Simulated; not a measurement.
**Run report: MoS2, GW calculation**

- system: MoS2 (R3m, 3 atoms in the cell)
- method: G0W0 on PBE, plane waves, PAW, no spin polarisation

The structure was built on a prototype by a generator. The geometry comes from this level: r2scan-rvv10. It belongs to a series of runs on one base structure; here: bands and screening cutoff.

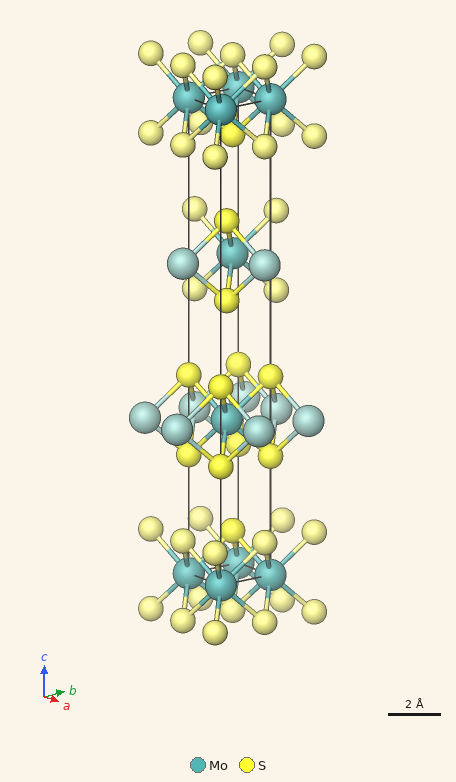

**Figure 1.** The structure (ball-and-stick view of the cell 3 times as large as that of the calculation, set on its symmetry axes, seen slightly off an axis; neighbours outside the cell are drawn fainter). An atom can appear more than once, as a periodic image.

Key numbers:

```json
{"quantity": "outcome", "value": "converged"}
{"quantity": "space group (tolerance 0.01 Å)", "value": "R3m (160)"}
{"quantity": "electrons treated", "value": "26"}
{"quantity": "free energy", "value": "−6762.7764 eV"}
{"quantity": "Fermi energy", "value": "10.781 eV"}
{"quantity": "gap on the k-point mesh", "value": "0.95 eV"}
{"quantity": "quasiparticle gap on the mesh", "value": "1.30 eV"}
{"quantity": "hardware", "value": "2 threads of Arm Neoverse V1, 24 GiB of memory available, shared host"}
{"quantity": "wall time", "value": "18 min (CPU time 36 min)"}
{"quantity": "peak memory", "value": "0.75 GiB"}
```

The GW levels are not extrapolated in basis or mesh.

The input:
```yaml
crystal:
  lattice:
    - [1.5875907324, 0.9165959367, 6.1939396871]
    - [-1.5875907324, 0.9165959367, 6.1939396871]
    - [0.0, -1.8331918734, 6.1939396871]
  atoms:
    - { symbol: Mo, position: [-1.46007e-05, -1.46007e-05, -1.46007e-05] }
    - { symbol: S, position: [0.4170015113, 0.4170015113, 0.4170015113] }
    - { symbol: S, position: [0.2496797561, 0.2496797561, 0.2496797561] }
kpoints:
  mp_grid: { grid: [6, 6, 6] }
hamiltonian:
  xc: pbe
scf:
  occupations: { method: fixed }
gw:
  n_empty_bands: 203
  ecut_chi: 140
  qp_bands: [v2, c2]
  qp_kpoints: band_edges
  screening: { model: contour_deformation }
```

Command:
```bash
dft run input.yaml --threads 2 --pin off --max-ram 3686MiB --backend cpu --events-out ev --progress --plain --runs-dir out
```

The program's output:
```
Engine: dft, aarch64-unknown-linux-gnu
Pseudopotentials: kind: paw
Pseudopotential: Mo, paw, valence charge 14, recommended cutoff 420 eV (normal), Mo.paw
Pseudopotential: S, paw, valence charge 6, recommended cutoff 420 eV (normal), S.paw
Functional definition: PBE
  parameter kappa = 0.804
  parameter beta = 0.06672455060314922
  exchange = pbe_x(kappa = kappa, mu = beta*pi^2/3)
  correlation = pbe_c(beta = beta)
Crystal: 3 atoms, lattice volume = 54.080 Å³
Basis set: ecut = 420 eV, 1035 PW (Γ)
Bands: 17, of which v1, the nominal top of the filled ones, is band 13 counted from 1 (12 counted from 0)
Symmetry: 6 space group operations
Space group: R3m (ITA 160), of the structure as read, at distance tolerance 3.8e-5 Å
k-points: 32 of 216 (time reversal used)
Non-local potential: Mo, projectors of the file, l = 0: 3, l = 1: 2, l = 2: 2, l = 3: 1
Non-local potential: S, projectors of the file, l = 0: 2, l = 1: 2, l = 2: 2
PAW form: soft (Blöchl's): semilocal exchange-correlation on the pseudo side does not see the compensation charge
PAW one-centre angular grid: Mo, 590 points (default); XC on 64 Gauss nodes
PAW one-centre angular grid: S, 110 points (default); XC on 64 Gauss nodes
Initial density: superposition of atomic densities (neutral atoms: chi_scale 0, normalization atom), corrected by the library's trained network
Initial wavefunctions: pseudopotential atomic-orbital guess
Functional: x = pbe(κ = 0.804, μ = 0.2195149727645171), c = pbe(β = 0.06672455060314922)
SCF iter   1: F=—  HF=-6762.769778 eV  |F-HF|=—  |Δ(HF+E_count)|=         —  Δρ=5.40e-3  dr2=3.69e-3  ethr=1.77e-3  ⟨swp⟩=4.9  Hψ=2571  notcnv=0  defer=58
preconditioner: auto → none  [insulator: Δε(μ)=0.958 eV  Ē_g=8.127 eV  n_scr=16 (ndim 8)  ℏωp=21.4 eV  f_vac=0.018  ε∞_Penn≈7.9]
SCF iter   2: F=—  HF=-6762.774364 eV  |F-HF|=—  |Δ(HF+E_count)|=   4.59e-3  Δρ=2.85e-3  dr2=1.45e-3  ethr=1.42e-5  ⟨swp⟩=2.0  Hψ=1125  notcnv=0  defer=64
SCF iter   3: F=—  HF=-6762.777215 eV  |F-HF|=—  |Δ(HF+E_count)|=   2.85e-3  Δρ=2.22e-3  dr2=7.78e-3  ethr=5.56e-6  ⟨swp⟩=3.0  Hψ=1088  notcnv=0  defer=64  recentre
SCF iter   4: F=—  HF=-6762.776366 eV  |F-HF|=—  |Δ(HF+E_count)|=   8.49e-4  Δρ=3.73e-4  dr2=1.16e-4  ethr=5.56e-6  ⟨swp⟩=2.2  Hψ=836  notcnv=0  defer=64
SCF iter   5: F=—  HF=-6762.776364 eV  |F-HF|=—  |Δ(HF+E_count)|=   1.81e-6  Δρ=1.20e-4  dr2=2.00e-5  ethr=4.45e-7  ⟨swp⟩=2.0  Hψ=753  notcnv=0  defer=19
SCF iter   6: F=—  HF=-6762.776362 eV  |F-HF|=—  |Δ(HF+E_count)|=   2.12e-6  Δρ=5.39e-5  dr2=1.04e-6  ethr=7.70e-8  ⟨swp⟩=2.2  Hψ=675  notcnv=0
SCF iter   7: F=-6762.776363 eV  HF=-6762.776363 eV  |F-HF|=9.48e-8  |Δ(HF+E_count)|=   9.12e-7  Δρ=1.42e-5  dr2=7.77e-8  ethr=3.85e-10  ⟨swp⟩=3.1  Hψ=2173  notcnv=0
SCF 1 converged in 7 iterations: F = -6762.776363 eV  dr2 = 7.77e-8
  greatest PAW one-centre occupation: 0.998 electrons in one spin orbital (limit 2), on the Mo atom at site 0 (counted from 0), in its partial waves of l = 0
NSCF: frozen V_eff on 32 k-points
G₀W₀ screening: q 1/32
G₀W₀ screening: q 2/32 (q-point 6)
G₀W₀ screening: q 3/32 (q-point 7)
G₀W₀ screening: q 4/32 (q-point 8)
G₀W₀ screening: q 5/32 (q-point 11)
G₀W₀ screening: q 6/32 (q-point 20)
G₀W₀ screening: q 7/32 (q-point 21)
G₀W₀ screening: q 8/32 (q-point 22)
G₀W₀ screening: q 9/32 (q-point 24)
G₀W₀ screening: q 10/32 (q-point 2)
G₀W₀ screening: q 11/32 (q-point 3)
G₀W₀ screening: q 12/32 (q-point 5)
G₀W₀ screening: q 13/32 (q-point 9)
G₀W₀ screening: q 14/32 (q-point 10)
G₀W₀ screening: q 15/32 (q-point 12)
G₀W₀ screening: q 16/32 (q-point 15)
G₀W₀ screening: q 17/32 (q-point 16)
G₀W₀ screening: q 18/32 (q-point 17)
G₀W₀ screening: q 19/32 (q-point 18)
G₀W₀ screening: q 20/32 (q-point 19)
G₀W₀ screening: q 21/32 (q-point 23)
G₀W₀ screening: q 22/32 (q-point 25)
G₀W₀ screening: q 23/32 (q-point 26)
G₀W₀ screening: q 24/32 (q-point 28)
G₀W₀ screening: q 25/32 (q-point 29)
G₀W₀ screening: q 26/32 (q-point 30)
G₀W₀ screening: q 27/32 (q-point 31)
G₀W₀ screening: q 28/32 (q-point 4)
G₀W₀ screening: q 29/32 (q-point 13)
G₀W₀ screening: q 30/32 (q-point 14)
G₀W₀ screening: q 31/32 (q-point 27)
G₀W₀ screening: q 32/32
G₀W₀ self-energy: k 1/17
G₀W₀ self-energy: k 2/17
G₀W₀ self-energy: k 3/17
G₀W₀ self-energy: k 4/17
G₀W₀ self-energy: k 5/17
G₀W₀ self-energy: k 6/17
G₀W₀ self-energy: k 7/17
G₀W₀ self-energy: k 8/17
G₀W₀ self-energy: k 9/17
G₀W₀ self-energy: k 10/17
G₀W₀ self-energy: k 11/17
G₀W₀ self-energy: k 12/17
G₀W₀ self-energy: k 13/17
G₀W₀ self-energy: k 14/17
G₀W₀ self-energy: k 15/17
G₀W₀ self-energy: k 16/17
G₀W₀ self-energy: k 17/17
NSCF: frozen V_eff on 1 k-points
NSCF: frozen V_eff on 1 k-points
NSCF: frozen V_eff on 1 k-points
SCF converged after 7 iterations
Free energy (F): -6762.776363 eV
Harris-Foulkes:  -6762.776363 eV  (|F-HF|=9.48e-8)
Internal energy: -6762.776363 eV  (E = F + TS)
E sigma→0 (E₀):  -6762.776363 eV
Fermi energy:    10.780524 eV
--- Per-component energies (eV) ---
  E_band       = -160.221212
  E_kinetic    = 656.278396
  E_local      = -1998.929380  (includes V_loc(G=0)·N_el)
  E_nonlocal   = 199.214610
  E_hartree    = 770.884480
  E_xc         = -378.628803
  E_vxc        = -405.176082  (∫ρ·V_xc dr)
  E_paw        = -4401.552845  (= ΣΔE_a)
  E_vpaw       = -153.369090  (= ΣTr[D̂ρ^β])
  E_aug_tail   = 0.000042  (compensation charges beyond the density's cutoff)
  E_ewald      = -1610.042862
  E_smearing   = -0.000000  (= −TS)
  E_closure    = -0.000000  (closes the sum)
  Σ components = -6762.776363   (vs F -6762.776363, Δ=0.00e0)
--- Band table (eV; the first three rows and the last of 32) ---
  k-point 0: bands = ["-50.7686", "-24.9174", "-24.6987", "-24.6987", "-4.1978", "-2.5465", "3.9234", "7.4325", "7.4325", "8.5319", "8.5319", "9.5333", "9.6528", "12.8062", "12.8062", "13.1834", "13.1834"]
  k-point 1: bands = ["-50.7589", "-24.8980", "-24.7966", "-24.7210", "-3.7904", "-2.4174", "4.3704", "6.6745", "7.4384", "7.8489", "7.9727", "9.4733", "9.6861", "12.2489", "12.8060", "12.8753", "13.3873"]
  k-point 2: bands = ["-50.7395", "-24.9877", "-24.8592", "-24.7653", "-2.8340", "-2.1200", "4.6185", "5.8394", "6.1381", "7.1615", "8.7326", "8.7549", "9.0550", "12.2211", "12.3780", "13.8365", "14.0517"]
  k-point 31: bands = ["-50.7686", "-24.9175", "-24.6988", "-24.6988", "-3.9588", "-2.9457", "4.8822", "7.3517", "7.4183", "7.4183", "8.5592", "8.5592", "10.7805", "12.8951", "12.8951", "13.0588", "13.0588"]
--- G₀W₀: contour deformation, 7 samples at zero and on the imaginary axis and 2 off it, 216 q-points, 203 empty bands' worth ---
  eigenvalues of the whole cell's RPA ε∞ on this k-mesh (on a slab, of 1 + 4πα/V) = 5.9919, 15.0894, 15.0894; static W/v taken at q = 0 is 0.026661
  gw.qp_kpoints: band_edges: 17 of 32 stored k-points solved, in 1 pass; an edge of the gap read off the rows below is read off those points alone
    valence top: of the k-points left out ik 13 came nearest to being solved in a further pass, in band 13 (counted from 1, as in the quasiparticle table): it holds the edge there only if its correction is more favourable than any solved in that band by at least 0.458 eV; those differ by 0.228 eV
    conduction bottom: of the k-points left out ik 22 came nearest to being solved in a further pass, in band 14 (counted from 1, as in the quasiparticle table): it holds the edge there only if its correction is more favourable than any solved in that band by at least 0.502 eV; those differ by 0.252 eV
    ik  band        ε_KS         Σx   Σc(E_QP)       V_xc       Z   E_QP_lin       E_QP  E_QP is
     0    12      9.5333   -18.5165     1.9808   -16.1015  0.7439     9.0956     9.0992  root
     0    13      9.6528   -18.6251     0.9878   -17.5353  0.7289     9.5506     9.5509  root
     0    14     12.8062   -13.6983    -4.3232   -18.3907  0.7395    13.1780    13.1753  root
     0    15     12.8062   -13.6983    -4.3232   -18.3907  0.7395    13.1780    13.1753  root
     1    12      9.4733   -18.7095     1.5590   -16.8863  0.7361     9.2078     9.2092  root
     1    13      9.6861   -18.9582     1.4247   -17.3005  0.7367     9.4522     9.4531  root
     1    14     12.2489   -13.4864    -4.1118   -17.8807  0.7388    12.5328    12.5313  root
     1    15     12.8060   -14.2294    -4.3054   -18.8554  0.7239    13.1292    13.1266  root
     2    12      8.7549   -18.8187     2.1571   -16.2870  0.7299     8.3769     8.3803  root
     2    13      9.0550   -18.8657     1.3445   -17.3901  0.7271     8.9234     8.9238  root
     2    14     12.2211   -14.2633    -4.3654   -18.9963  0.7323    12.5914    12.5886  root
     2    15     12.3780   -15.4021    -4.4272   -20.2578  0.7253    12.8107    12.8065  root
     3    12      9.1669   -18.9745     1.8777   -16.7473  0.7414     8.8150     8.8173  root
     3    13      9.3488   -17.9795     1.2570   -16.4966  0.7402     9.1220     9.1230  root
     3    14     12.3643   -16.5802    -4.7494   -21.8603  0.7188    12.9019    12.8950  root
     3    15     12.7816   -15.6394    -4.9277   -21.0179  0.7103    13.2392    13.2324  root
     5    12      9.1134   -18.7776     2.0440   -16.3511  0.7370     8.7279     8.7309  root
     5    13      9.2974   -19.7365     1.2662   -18.3867  0.7264     9.2138     9.2140  root
     5    14     11.8967   -13.6783    -4.0221   -18.0136  0.7433    12.2114    12.2098  root
     5    15     12.5183   -14.9249    -4.5759   -19.9201  0.7250    12.9419    12.9376  root
     7    12      8.4513   -19.3185     2.3713   -16.5775  0.7228     8.0781     8.0817  root
     7    13      9.5642   -19.2424     0.9790   -18.1701  0.7345     9.4707     9.4709  root
     7    14     12.1172   -15.0326    -4.1960   -19.6161  0.7314    12.5076    12.5047  root
     7    15     12.8163   -15.9438    -5.0260   -21.4546  0.7108    13.3086    13.3011  root
     8    12      9.2524   -19.0818     1.8898   -16.8647  0.7357     8.9229     8.9251  root
     8    13      9.2910   -19.6661     1.3556   -18.1941  0.7279     9.1745     9.1748  root
     8    14     11.7349   -13.4083    -3.9225   -17.6208  0.7457    12.0263    12.0250  root
     8    15     12.5479   -15.0668    -4.5925   -20.0770  0.7219    12.9699    12.9655  root
    10    12      8.2480   -18.9483     2.4711   -16.0797  0.7214     7.8460     7.8505  root
    10    13      9.5973   -19.3243     0.9454   -18.2980  0.7344     9.5163     9.5165  root
    10    14     12.3237   -15.6080    -4.3161   -20.3365  0.7248    12.7399    12.7360  root
    10    15     12.8933   -15.5724    -5.0075   -21.0427  0.7125    13.3629    13.3560  root
    11    12      7.9415   -19.8212     2.6187   -16.8619  0.7085     7.5972     7.6009  root
    11    13     10.0607   -19.3647     0.4341   -18.9198  0.7367    10.0499    10.0499  root
    11    14     11.7470   -16.1130    -3.9623   -20.5079  0.7311    12.1827    12.1795  root
    11    15     13.0727   -12.8636    -4.7405   -18.0071  0.7383    13.4798    13.4757  root
    12    12      8.9918   -18.7940     1.9713   -16.4574  0.7387     8.6238     8.6265  root
    12    13      9.5093   -18.0918     1.2513   -16.6017  0.7430     9.2695     9.2705  root
    12    14     12.3213   -16.6114    -4.7182   -21.8642  0.7197    12.8627    12.8559  root
    12    15     12.9002   -15.8803    -5.0120   -21.3499  0.7060    13.3653    13.3577  root
    17    12      8.6957   -19.5754     1.9654   -17.3385  0.7308     8.4225     8.4241  root
    17    13      9.0823   -18.8995     1.3535   -17.4087  0.7274     8.9447     8.9451  root
    17    14     12.1672   -14.1945    -4.3415   -18.9010  0.7335    12.5349    12.5322  root
    17    15     12.3203   -15.3516    -4.4010   -20.1822  0.7266    12.7539    12.7499  root
    19    12      8.9345   -18.5237     2.1701   -15.9268  0.7377     8.5038     8.5077  root
    19    13      9.2790   -19.7309     1.2443   -18.4145  0.7256     9.2068     9.2069  root
    19    14     12.1651   -14.1262    -4.2328   -18.7202  0.7375    12.5288    12.5264  root
    19    15     12.5281   -14.5781    -4.5990   -19.6036  0.7327    12.9587    12.9546  root
    21    12      8.3330   -19.1821     2.4191   -16.3881  0.7207     7.9543     7.9582  root
    21    13      9.5907   -19.2971     0.9644   -18.2436  0.7346     9.5016     9.5018  root
    21    14     12.1482   -15.0998    -4.2060   -19.6951  0.7306    12.5406    12.5375  root
    21    15     12.8389   -15.9186    -5.0335   -21.4350  0.7107    13.3293    13.3217  root
    24    12      7.9454   -19.8167     2.6154   -16.8603  0.7088     7.6007     7.6045  root
    24    13     10.0614   -19.3683     0.4346   -18.9230  0.7367    10.0506    10.0506  root
    24    14     11.7469   -16.1131    -3.9624   -20.5080  0.7311    12.1826    12.1794  root
    24    15     13.0624   -12.8413    -4.7371   -17.9788  0.7385    13.4669    13.4629  root
    26    12      8.5524   -20.2803     1.5138   -18.6229  0.7346     8.4083     8.4087  root
    26    13     10.6596   -19.5925     0.5959   -18.9136  0.7365    10.5766    10.5767  root
    26    14     12.8662   -13.7110    -4.3607   -18.4378  0.7379    13.2351    13.2323  root
    26    15     12.8662   -13.7110    -4.3607   -18.4378  0.7379    13.2351    13.2323  root
    29    12      8.6661   -18.3698     2.0566   -15.9133  0.7368     8.2626     8.2663  root
    29    13     10.0426   -19.4924     0.8714   -18.5345  0.7342     9.9560     9.9561  root
    29    14     12.6260   -14.0126    -4.5305   -18.9595  0.7439    13.0457    13.0423  root
    29    15     12.6441   -14.1272    -4.1723   -18.6164  0.7285    12.9632    12.9610  root
    31    12      8.5592   -20.2847     1.5036   -18.6392  0.7347     8.4169     8.4173  root
    31    13     10.7805   -19.7439     0.4793   -19.2047  0.7357    10.7207    10.7207  root
    31    14     12.8951   -13.6944    -4.3911   -18.4523  0.7376    13.2648    13.2620  root
    31    15     12.8951   -13.6944    -4.3911   -18.4523  0.7376    13.2648    13.2620  root
```

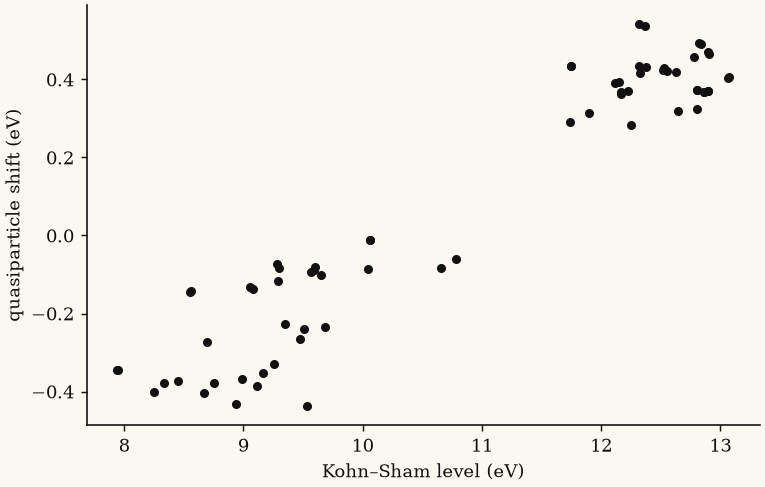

**Figure 2.** Quasiparticle corrections (linearised) against the Kohn–Sham levels, for the bands and k-points computed. On this mesh the gap goes from 0.95 to 1.30 eV.

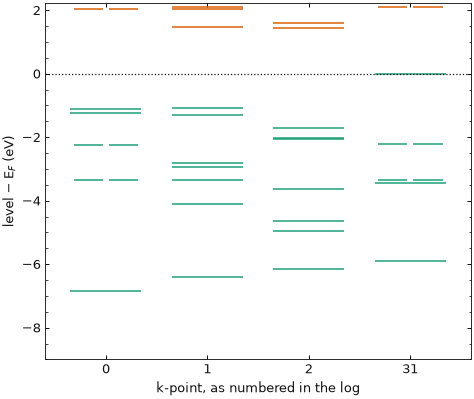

**Figure 3.** Kohn–Sham levels near the Fermi level (dotted) at the few k-points that the log prints; levels within 0.02 eV of each other stand side by side. Among these points the highest filled and lowest empty levels are 1.44 eV apart; the gap on the full mesh, 0.95 eV, has an edge at a point that isn't printed.
